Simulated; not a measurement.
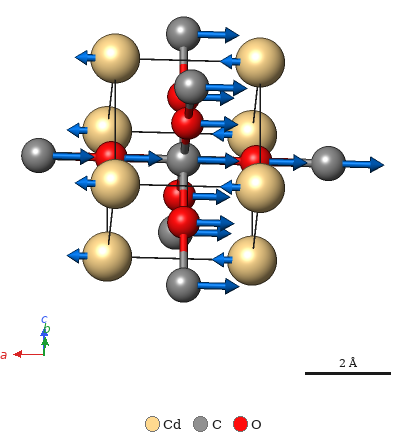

Phonons of crystalline CdCO$_{3}$ (a generated structure) at a fixed volume, space group Pm-3m (No. 221), at the zone centre. The optical levels lie at 1061i (×3), 171 (×3), 210 (×3), 462 (×3) cm⁻¹. One mode is drawn. Displacements are drawn as blue arrows; their common scale and sign are arbitrary. The picture is a ball-and-stick view of the cell of the calculation, seen from a free direction. Only the shorter bonds are drawn.

Level of theory: DFT PBEsol, scalar-relativistic, plane waves, PAW. Settings: plane-wave cutoff 420 eV; k-point mesh 10 × 10 × 10; occupations fermi dirac; smearing width 0.15 eV; no spin polarisation.

The frequencies depend somewhat on the k-mesh and the smearing.

**To which level does it belong?**

The level at 210 cm⁻¹. This is the T₁u mode (triply degenerate; one member of the set is drawn), optical level 3 of 4, counted from below (1 lower level is imaginary, so the structure is unstable), infrared-active by symmetry. The C and O sublattices move against the Cd sublattice, along a; the kinetic energy is shared as O 50 %, Cd 35 %, C 15 %. In this calculation the crystal has no gap, so free carriers would screen its infrared response.

Time and hardware: the PBEsol phonon run behind this took 2.6 min of wall time on one thread of Intel Xeon at 2.5 GHz (Skylake/Cascade Lake), with a peak memory of 0.95 GiB. The command was `dft run input.yaml --threads 1 --pin off --max-ram 2560MiB --backend cpu --events-out ev --progress --plain --runs-dir out`. The host was shared with other jobs. The program was a development build.
